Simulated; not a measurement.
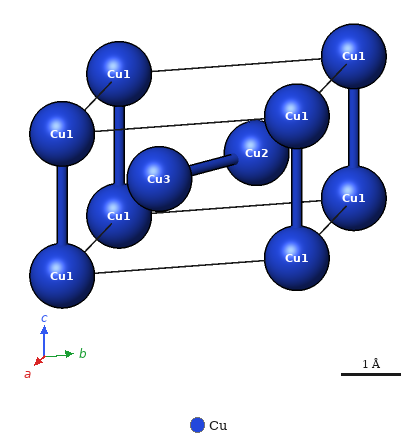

Fig. 1: The input geometry (ball-and-stick view of the cell of the calculation, seen slightly off an axis; atoms are numbered from 1 in the order of the input).

## Geometry relaxation of Cu

System: Cu (3 atoms in the cell).
Method: DFT, PBE, all-electron LAPW, scalar-relativistic, no spin polarisation.

It belongs to a series of runs on one base structure; here: omega relaxed under pressure, LAPW. Figures and captions count atoms from 1; the log counts them from 0 in places.

Input file:
```yaml
crystal:
  lattice:
    - [4.171211392, 0.0, 0.0]
    - [-2.085605696, 3.61237503, 0.0]
    - [0.0, 0.0, 2.496721726]
  atoms:
    - { symbol: Cu, position: [0.0, 0.0, 0.0] }
    - { symbol: Cu, position: [0.3333333333, 0.6666666667, 0.5] }
    - { symbol: Cu, position: [0.6666666667, 0.3333333333, 0.5] }
kpoints:
  mp_grid: { grid: [9, 9, 12] }
scf:
  occupations: { method: fermi_dirac, width: 0.05 }
hamiltonian:
  xc: pbe
  pseudopotentials: { kind: all_electron, lapw: { basis_error: 0.0005 } }
output:
  forces: true
  stress: true
  eigenvalues: true
relax:
  f_tol: 0.005
  max_steps: 12
  cell: { p_target: -3.7, stress_tol: 0.03 }
```

Run as:
```bash
dft run input.yaml --threads 1 --pin off --max-ram 3584MiB --backend cpu --events-out ev --progress --plain --runs-dir out
```

The program's output:
```
The last accepted step is kept in [file] (removed where the run ends without a failure and the disk answers)
LAPW: plane waves up to 10.127 Å⁻¹, error target 5.0e-4 eV per atom; small_component_spin mean_spin; Cu in spheres of 1.168 Å, 19 of its electrons in bands, Dirac shells [] (how accurate: hamiltonian.pseudopotentials.lapw.basis_error, Limitations)
Engine: dft, x86_64-unknown-linux-gnu
Pseudopotentials: kind: all_electron
Pseudopotential: Cu, LAPW, valence charge 19, lapw/all_electron/scalar/gaussian/Cu, Koelling and Harmon's equation, gaussian nucleus
Functional definition: PBE
  parameter kappa = 0.804
  parameter beta = 0.06672455060314922
  exchange = pbe_x(kappa = kappa, mu = beta*pi^2/3)
  correlation = pbe_c(beta = beta)
Crystal: 3 atoms, lattice volume = 37.621 Å³
Basis set: ecut = 390.70978350998763 eV, 657 PW (Γ), exchange–correlation at level 2
Bands: 35, of which v1, the nominal top of the filled ones, is band 29 counted from 1 (28 counted from 0)
Symmetry: 24 space group operations
Space group: P6/mmm (ITA 191), of the structure as read, at distance tolerance 3.4e-5 Å
k-points: 84 of 972
Non-local potential: Cu, projectors of the file, none
Initial density: superposition of atomic densities (chi_scale 0.1, normalization cell)
Initial wavefunctions: plane waves of lowest kinetic energy (no species holds an atomic orbital)
Functional: x = pbe(κ = 0.804, μ = 0.2195149727645171), c = pbe(β = 0.06672455060314922)
iter 1 solved again at ethr=1.96e-3 eV; its pass at ethr=1.00e-1 eV (dr2=1.12e0 eV) is discarded
SCF iter   1: F=—  HF=-135105.150939 eV  |F-HF|=—  |Δ(HF+E_count)|=         —  Δρ=6.83e-2  dr2=1.12e0  ethr=1.96e-3  ⟨swp⟩=2.0  Hψ=20243  notcnv=0
preconditioner: auto → none  [metal: Δε(μ)=0.012 eV  Ē_g=9.422 eV  σ=0.050 eV  W_gap=0.06  n_scr=8 (ndim 8)  ℏωp=34.8 eV  f_vac=0.000  D(μ)=1.52/eV (n_scr^D=8)  sad-step TF]
SCF iter   2: F=—  HF=-135107.158425 eV  |F-HF|=—  |Δ(HF+E_count)|=    2.01e0  Δρ=3.19e-2  dr2=1.92e-1  ethr=1.96e-3  ⟨swp⟩=3.0  Hψ=10227  notcnv=0
iter 3 solved again at ethr=8.13e-6 eV; its pass at ethr=3.36e-4 eV (dr2=4.64e-3 eV) is discarded
SCF iter   3: F=—  HF=-135102.855040 eV  |F-HF|=—  |Δ(HF+E_count)|=    4.30e0  Δρ=3.63e-3  dr2=4.64e-3  ethr=8.13e-6  ⟨swp⟩=2.0  Hψ=16066  notcnv=0
SCF iter   4: F=—  HF=-135102.659846 eV  |F-HF|=—  |Δ(HF+E_count)|=   1.95e-1  Δρ=8.66e-3  dr2=2.80e-2  ethr=8.13e-6  ⟨swp⟩=3.0  Hψ=10139  notcnv=0
SCF iter   5: F=—  HF=-135102.645465 eV  |F-HF|=—  |Δ(HF+E_count)|=   1.44e-2  Δρ=5.76e-3  dr2=8.52e-3  ethr=8.13e-6  ⟨swp⟩=2.2  Hψ=8237  notcnv=0
SCF iter   6: F=—  HF=-135102.634783 eV  |F-HF|=—  |Δ(HF+E_count)|=   1.07e-2  Δρ=7.67e-4  dr2=1.86e-4  ethr=8.13e-6  ⟨swp⟩=2.1  Hψ=8217  notcnv=0
SCF iter   7: F=—  HF=-135102.634808 eV  |F-HF|=—  |Δ(HF+E_count)|=   2.57e-5  Δρ=1.51e-4  dr2=8.17e-6  ethr=3.26e-7  ⟨swp⟩=2.0  Hψ=8206  notcnv=0
SCF iter   8: F=—  HF=-135102.634790 eV  |F-HF|=—  |Δ(HF+E_count)|=   1.87e-5  Δρ=6.67e-5  dr2=1.41e-6  ethr=1.43e-8  ⟨swp⟩=2.0  Hψ=8205  notcnv=0
SCF iter   9: F=—  HF=-135102.634786 eV  |F-HF|=—  |Δ(HF+E_count)|=   3.73e-6  Δρ=7.97e-6  dr2=2.75e-8  ethr=2.47e-9  ⟨swp⟩=2.2  Hψ=8238  notcnv=0
SCF iter  10: F=-135102.634786 eV  HF=-135102.634786 eV  |F-HF|=4.95e-10  |Δ(HF+E_count)|=   4.87e-8  Δρ=5.13e-7  dr2=7.76e-11  ethr=4.82e-11  ⟨swp⟩=2.5  Hψ=8320  notcnv=0
SCF 1 converged in 10 iterations: F = -135102.634786 eV  dr2 = 7.76e-11
relax step   1: F+E_penalty+E_count = -135102.63478580 eV  Δ(F+E_penalty+E_count) = +0.000e0 eV  max|allowed force component| = 4.163e-17 eV/Å  Δτ_max = 0.0000 Å  P = -3.710 GPa  Ω = 37.621 Å³  (10 SCF iters, accepted)
Initial density: handed on by an earlier stage of this run
Initial wavefunctions: those handed on with the density
iter 1 solved again at ethr=1.00e-12 eV; its pass at ethr=1.00e-1 eV (dr2=7.27e-11 eV) is discarded
SCF iter   1: F=—  HF=-135102.634786 eV  |F-HF|=—  |Δ(HF+E_count)|=         —  Δρ=5.09e-7  dr2=7.30e-11  ethr=2.22e-12 (applied; sched 1.00e-12)  ⟨swp⟩=5.6  Hψ=14721  notcnv=0
preconditioner: auto → none  [metal: Δε(μ)=0.038 eV  Ē_g=10.402 eV  σ=0.050 eV  W_gap=0.19  n_scr=8 (ndim 8)  ℏωp=34.8 eV  f_vac=0.000  D(μ)=0.84/eV (n_scr^D=6)]
SCF iter   2: F=-135102.634786 eV  HF=-135102.634786 eV  |F-HF|=2.85e-9  |Δ(HF+E_count)|=   9.55e-8  Δρ=8.57e-7  dr2=4.93e-10  ethr=2.24e-12 (applied; sched 1.00e-12)  ⟨swp⟩=3.0  Hψ=8378  notcnv=0
SCF 2 converged in 2 iterations: F = -135102.634786 eV  dr2 = 4.93e-10
relax step   2: F+E_penalty+E_count = -135102.63478580 eV  Δ(F+E_penalty+E_count) = +2.095e-9 eV  max|allowed force component| = 3.238e-17 eV/Å  Δτ_max = 0.0000 Å  P = -3.710 GPa  Ω = 37.621 Å³  stress off target by 1.61e-2 GPa  SCF on the basis re-selected at this cell (its energy is not comparable with the rows above)  (2 SCF iters)
```

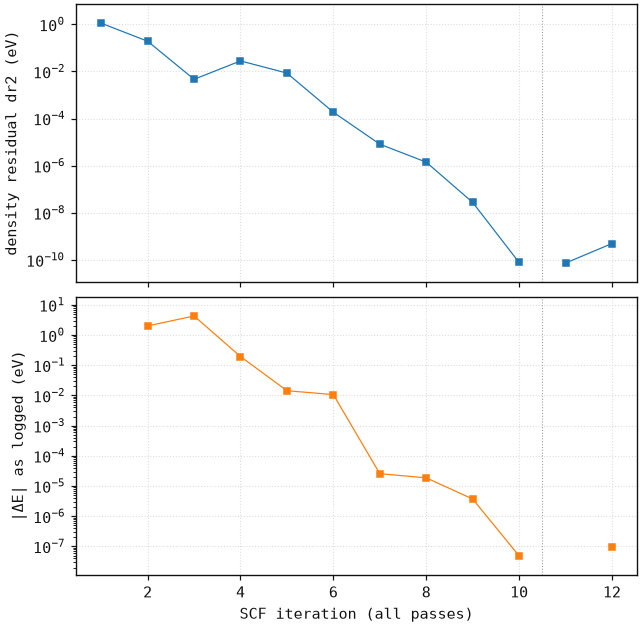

Fig. 2: Convergence of the self-consistent field: density residual dr2 and size of the energy change against the SCF iteration. The dotted lines part the SCF passes of the relaxation: geometry steps, rejected trials and re-solves on a re-selected basis. The passes take 10 and 2 iterations.

```
basis re-selected at this cell: Δ(F+E_penalty+E_count) = +2.095e-9 eV, ΔP = -0.000 GPa vs the last step (what re-selecting the basis moved, after the strain that the cell walked since its last selection, with what the two solves' SCF thresholds leave and, on support functions, any second-order correction that the steps lacked; it is no measure of the basis error at this ecutwfc). This SCF's stress stands 1.61e-2 GPa from its target on what of the cell is left free (relax.cell.stress_tol is 3.00e-2 GPa) and its largest allowed force component is 3.24e-17 eV/Å (relax.f_tol is 5.00e-3 eV/Å): within both
SCF converged after 2 iterations
Free energy (F): -135102.634786 eV
Harris-Foulkes:  -135102.634786 eV  (|F-HF|=2.85e-9)
Internal energy: -135102.627811 eV  (E = F + TS)
E sigma→0 (E₀):  -135102.631299 eV
Entropy (-TS):   -0.006974 eV (-2.325 meV/atom)
Fermi energy:    15.382379 eV
--- Per-component energies (eV) ---
  E_band       = -1148.940988
  E_kinetic    = 137421.743664
  E_xc         = -5521.047349
  E_electrostatic = -267003.324126  (all electrons and nuclei)
  E_smearing   = -0.006974  (= −TS)
  E_closure    = 0.000000  (closes the sum)
  E_atoms      = -135091.597370  (free atoms, spherical and without spin; not in F)
  Σ components = -135102.634786   (vs F -135102.634786, Δ=0.00e0)
  Basis errors (estimates in eV, not in F): energy 1.7e-4 per atom: plane waves 1.6e-4 (8.3e-5 summed), levels above the bands 5.1e-98, relativity 1.8e-8, radial functions 1.0e-5, core shells 3.4e-10; eigenvalues (radial functions only) 4.0e-8; not estimated: angular momenta, meshes, grids; target (lapw.basis_error) 5.0e-4; muffin-tin radii Cu 1.168 Å
--- Forces (eV/Å), atoms counted from 1 ---
  atom   1  Cu    -0.00000000     0.00000000     0.00000000
  atom   2  Cu    -0.00000000    -0.00000000     0.00000000
  atom   3  Cu     0.00000000     0.00000000     0.00000000
  max |Σ_I F_I| component: 9.25e-18 eV/Å
--- Stress (GPa, compression-positive) ---
       -3.716071       0.000000       0.000000
        0.000000      -3.716071      -0.000000
        0.000000      -0.000000      -3.697167
  P = ⅓ Tr σ = -3.7098 GPa (-37.098 kbar)
--- Band table (eV; the first three rows and the last of 84) ---
  k-point 0: bands = ["-97.0875", "-97.0712", "-97.0097", "-54.4982", "-54.4982", "-54.4298", "-54.4298", "-54.4165", "-54.4013", "-54.3681", "-54.3649", "-54.3649", "6.4181", "11.1110", "11.9639", "11.9639", "11.9784", "12.0217", "12.0217", "12.3230", "12.7573", "12.7573", "13.1242", "13.1242", "13.1745", "13.1745", "13.8881", "13.8881", "19.7480", "19.7480", "19.7677", "19.7677", "21.1055", "21.2479", "30.0303"]
  k-point 1: bands = ["-97.0871", "-97.0707", "-97.0093", "-54.4978", "-54.4978", "-54.4290", "-54.4290", "-54.4214", "-54.4061", "-54.3731", "-54.3649", "-54.3649", "6.5939", "11.1962", "11.9162", "11.9162", "11.9772", "11.9772", "12.1096", "12.4067", "12.7070", "12.7070", "13.1598", "13.1598", "13.1916", "13.1916", "13.8578", "13.8578", "19.9198", "19.9198", "19.9662", "19.9662", "21.1882", "21.3156", "28.1245"]
  k-point 2: bands = ["-97.0859", "-97.0696", "-97.0081", "-54.4965", "-54.4965", "-54.4347", "-54.4267", "-54.4267", "-54.4192", "-54.3868", "-54.3648", "-54.3648", "7.1121", "11.4203", "11.7768", "11.7768", "11.8593", "11.8593", "12.4782", "12.6445", "12.6445", "12.6533", "13.1059", "13.1059", "13.3158", "13.3158", "13.7953", "13.7953", "20.4168", "20.4168", "20.5399", "20.5399", "21.4455", "21.5250", "25.0917"]
  k-point 83: bands = ["-97.0728", "-97.0728", "-97.0034", "-54.5041", "-54.4824", "-54.4824", "-54.4542", "-54.4542", "-54.4374", "-54.4095", "-54.3639", "-54.3639", "10.8143", "11.4760", "11.4760", "11.7466", "11.8160", "11.8160", "12.4890", "12.4890", "12.8669", "12.8669", "13.0912", "13.8554", "13.8750", "14.0341", "14.0341", "16.0373", "17.6903", "17.6903", "19.2850", "19.2850", "20.3598", "28.0114", "28.9536"]
--- Relaxed structure (1 steps of the walk, 1 accepted, 1 SCFs on fresh bases) ---
  F+E_penalty+E_count = -135102.63478580 eV   max|allowed force component| = 3.238e-17 eV/Å   (the final SCF, on the basis selected at the relaxed cell)
  cell:  # Å, volume = 37.6206 Å³
    - [4.171211391984382, 0.0, 0.0]
    - [-2.085605695992191, 3.612375030013525, 0.0]
    - [0.0, 0.0, 2.496721726]
  atoms:
    - { symbol: Cu, position: [0.0, 0.0, 0.0] }
    - { symbol: Cu, position: [0.33333333333333337, 0.6666666666666667, 0.5000000000000001] }
    - { symbol: Cu, position: [0.6666666666666667, 0.33333333333333337, 0.5000000000000001] }
```

Trajectory as extended XYZ (Å, eV, eV/Å), 2 frames, from step=1 to step=2:
```
3
Lattice="4.1712 0.0000 0.0000 -2.0856 3.6124 0.0000 0.0000 0.0000 2.4967" Properties=species:S:1:pos:R:3:forces:R:3 step=1 energy=-135102.63479 pressure_GPa=-3.71
Cu    0.0000    0.0000    0.0000    0.0000   0.0000   0.0000
Cu    0.0000    2.4082    1.2484    0.0000   0.0000   0.0000
Cu    2.0856    1.2041    1.2484    0.0000   0.0000   0.0000
3
Lattice="4.1712 0.0000 0.0000 -2.0856 3.6124 0.0000 0.0000 0.0000 2.4967" Properties=species:S:1:pos:R:3:forces:R:3 step=2 energy=-135102.63479 pressure_GPa=-3.71
Cu    0.0000    0.0000    0.0000    0.0000   0.0000   0.0000
Cu    0.0000    2.4082    1.2484    0.0000   0.0000   0.0000
Cu    2.0856    1.2041    1.2484    0.0000   0.0000   0.0000
```

Summary:

- outcome: converged
- space group (tolerance 0.01 Å): P6/mmm (191)
- electrons in bands: 57
- free energy: −135102.6348 eV
- Fermi energy: 15.382 eV
- pressure: −3.71 GPa
- final volume: 37.62 Å³
- largest force (length of the vector) at the end: under 0.001 eV/Å
- final cell: a = 4.171 Å, b = 4.171 Å, c = 2.497 Å, α = 90.00°, β = 90.00°, γ = 120.00°
- hardware: 1 thread of Intel Xeon (Sapphire Rapids), 32 GiB of memory available, shared host
- wall time: 50 s
- peak memory: 0.62 GiB
